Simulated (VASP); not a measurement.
**SnO: a changed input and its effect**

System: SnO (I4/mmm, 2 atoms in the cell).
Method of run 1: DFT, plane waves, PAW, settings varied from a PBE run (VASP 6.6.1).

The structure was built on a prototype by a generator. The geometry comes from this level: r2SCAN (a point of a series of strains). 

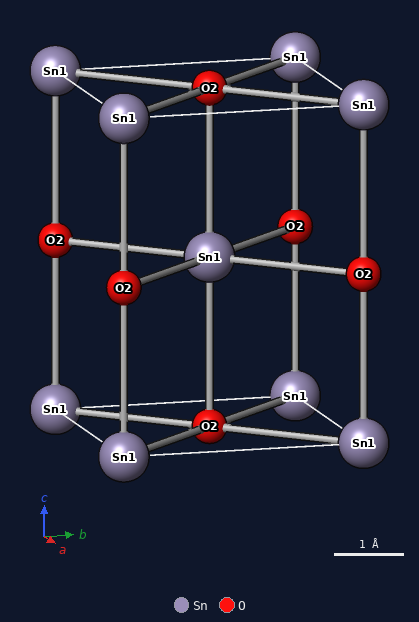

The input geometry (ball-and-stick view of the cell 2 times as large as that of the calculation, set on its symmetry axes, seen slightly off an axis; atoms are numbered from 1 in the order of the input). Near neighbours in the crystal (not all of them lie inside the picture): Sn has 6 O at 2.54 to 2.59 Å; O has 6 Sn at 2.54 to 2.59 Å.

INCAR, run 1:
```
ENCUT = 520.000000
SIGMA = 0.020000
EDIFF = 1.00e-07
GGA = PE
PREC = Accurate
IBRION = -1
ISIF = 2
ISMEAR = -1
NBANDS = 17
NSW = 0
LASPH = .TRUE.
LCHARG = .FALSE.
LWAVE = .FALSE.
LREAL = .FALSE.
MAXMIX = 5
NELM = 94
```

KPOINTS, run 1:
```
KPOINTS created by Atomic Simulation Environment
0
Gamma
8 8 8
0 0 0
```

POSCAR, run 1:
```
Sn O
 1.0000000000000000
     0.0000000000000000    2.5910107872000001    2.5369732568000001
     2.5910107872000001    0.0000000000000000    2.5369732568000001
     2.5910107872000001    2.5910107872000001    0.0000000000000000
 Sn  O
   1   1
Cartesian
  0.0000000000000000  0.0000000000000000  0.0000000000000000
  2.5910107871999997  2.5910107871999997  2.5369732568000001
```

Launched with:
```bash
mpirun -np 1 vasp_std
```

Hardware: 1 CPU thread, shared host.

OSZICAR and lines of OUTCAR (run 1):
```
N       E                     dE             d eps       ncg     rms          rms(c)
DAV:   1     0.149107462474E+03    0.14911E+03   -0.10359E+04  2048   0.175E+03
DAV:   2     0.180618850901E+01   -0.14730E+03   -0.13958E+03  2247   0.383E+02
DAV:   3    -0.120735008888E+02   -0.13880E+02   -0.13795E+02  2301   0.105E+02
DAV:   4    -0.123763719554E+02   -0.30287E+00   -0.30266E+00  2490   0.164E+01
DAV:   5    -0.123836876996E+02   -0.73157E-02   -0.73151E-02  2678   0.247E+00    0.825E+00
DAV:   6    -0.108019112045E+02    0.15818E+01   -0.13266E+01  2461   0.419E+01    0.527E+00
DAV:   7    -0.104950574483E+02    0.30685E+00   -0.21891E+00  2409   0.799E+00    0.138E+00
DAV:   8    -0.104761746115E+02    0.18883E-01   -0.17110E-01  2180   0.323E+00    0.312E-01
DAV:   9    -0.104755882473E+02    0.58636E-03   -0.46150E-03  2447   0.508E-01    0.111E-01
DAV:  10    -0.104758721183E+02   -0.28387E-03   -0.80385E-04  2630   0.376E-01    0.582E-02
DAV:  11    -0.104758120575E+02    0.60061E-04   -0.72544E-05  2823   0.131E-01    0.350E-02
DAV:  12    -0.104757910402E+02    0.21017E-04   -0.47106E-05  2416   0.804E-02    0.689E-03
DAV:  13    -0.104757899363E+02    0.11039E-05   -0.49606E-06  2712   0.154E-02    0.245E-03
DAV:  14    -0.104757903129E+02   -0.37654E-06   -0.10761E-06  2651   0.183E-02    0.789E-04
DAV:  15    -0.104757902609E+02    0.52006E-07   -0.50886E-08  1548   0.336E-03
   1 F= -.10475790E+02 E0= -.10475790E+02  d E =-.343570E-10
[... from OUTCAR:]
   NELECT =      20.0000    total number of electrons
 E-fermi :   7.4039
  free  energy   TOTEN  =       -10.4757902609 eV
  energy  without entropy=      -10.4757902608  energy(sigma->0) =      -10.47579026
```

The input of run 2 differs as follows (lines with − go, lines with + come):
```diff
-MAXMIX = 5
-NELM = 94
+IVDW = 11
+NELECT = 21
+NELM = 64
```

Predict how the results change.

The total energies belong to different systems, so their difference says nothing on which is more stable or more accurate. The pressure goes from −1.48 to 63.30 GPa. A charged cell is computed with a uniform neutralising background, so its energy and pressure depend on the cell and aren't those of a real crystal. The number of SCF iterations is the same.

OSZICAR and lines of OUTCAR (run 2):
```
N       E                     dE             d eps       ncg     rms          rms(c)
DAV:   1     0.167943939434E+03    0.16794E+03   -0.10677E+04  2048   0.181E+03
DAV:   2     0.105618201879E+02   -0.15738E+03   -0.15088E+03  2247   0.402E+02
DAV:   3    -0.392528471330E+01   -0.14487E+02   -0.14395E+02  2301   0.110E+02
DAV:   4    -0.424044294693E+01   -0.31516E+00   -0.31484E+00  2490   0.170E+01
DAV:   5    -0.424789387777E+01   -0.74509E-02   -0.74503E-02  2678   0.253E+00    0.937E+00
DAV:   6    -0.233651119781E+01    0.19114E+01   -0.16481E+01  2401   0.443E+01    0.538E+00
DAV:   7    -0.201357365218E+01    0.32294E+00   -0.24456E+00  2368   0.913E+00    0.140E+00
DAV:   8    -0.199641637546E+01    0.17157E-01   -0.16441E-01  2203   0.275E+00    0.372E-01
DAV:   9    -0.199153848084E+01    0.48779E-02   -0.15366E-02  3472   0.949E-01    0.880E-02
DAV:  10    -0.199166743448E+01   -0.12895E-03   -0.17749E-03  2852   0.420E-01    0.603E-02
DAV:  11    -0.199162720526E+01    0.40229E-04   -0.21816E-04  2585   0.960E-02    0.131E-02
DAV:  12    -0.199162346597E+01    0.37393E-05   -0.41213E-05  2256   0.595E-02    0.909E-03
DAV:  13    -0.199162276944E+01    0.69653E-06   -0.89922E-07  2346   0.771E-03    0.781E-03
DAV:  14    -0.199162185698E+01    0.91247E-06   -0.69595E-07  2231   0.653E-03    0.262E-03
DAV:  15    -0.199162194264E+01   -0.85668E-07   -0.35244E-07  1991   0.432E-03
   1 F= -.22499081E+01 E0= -.22491753E+01  d E =-.146561E-02
[... from OUTCAR:]
   NELECT =      21.0000    total number of electrons
 E-fermi :   9.2180
  external pressure =      633.04 kB  Pullay stress =        0.00 kB
  free  energy   TOTEN  =        -2.2499081176 eV
  energy  without entropy=       -2.2484425042  energy(sigma->0) =       -2.24917531
```

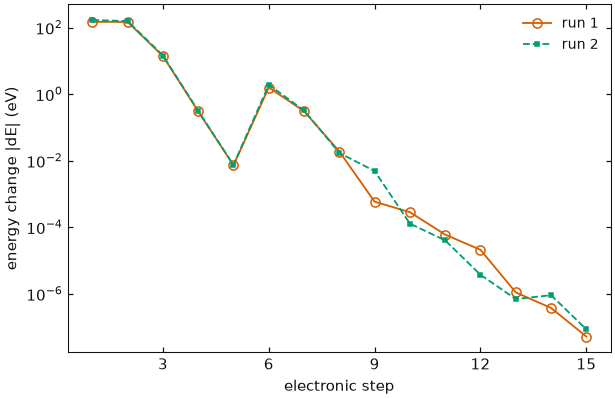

Convergence of the two runs: energy change |dE| against the electronic step. Run 1 takes 15 steps in all, and run 2 takes 15.

The two runs side by side:

| quantity | run 1 | run 2 |
| --- | --- | --- |
| outcome | converged | converged |
| free energy per atom (eV) | −5.2379 | −1.1250 |
| energy per atom, smearing taken to zero (eV) | −5.2379 | −1.1246 |
| gap on the mesh (eV) | 0.84 | – |
| pressure (GPa) | −1.48 | 63.30 |
| largest force (eV/Å) | 0.000 | 0.000 |
| SCF iterations | 15 | 15 |
| irreducible k-points | 59 | 59 |

For run 2: These settings are looser than, or depart from, a standard set-up, so the numbers are not reference values for this system.

Run times: of two timed runs behind this (inputs of 2 atoms), the shorter took 34 s of wall time and the longer 46 s, on one MPI rank of Intel Xeon Platinum 8488C. The machines were shared, so the times are rough.
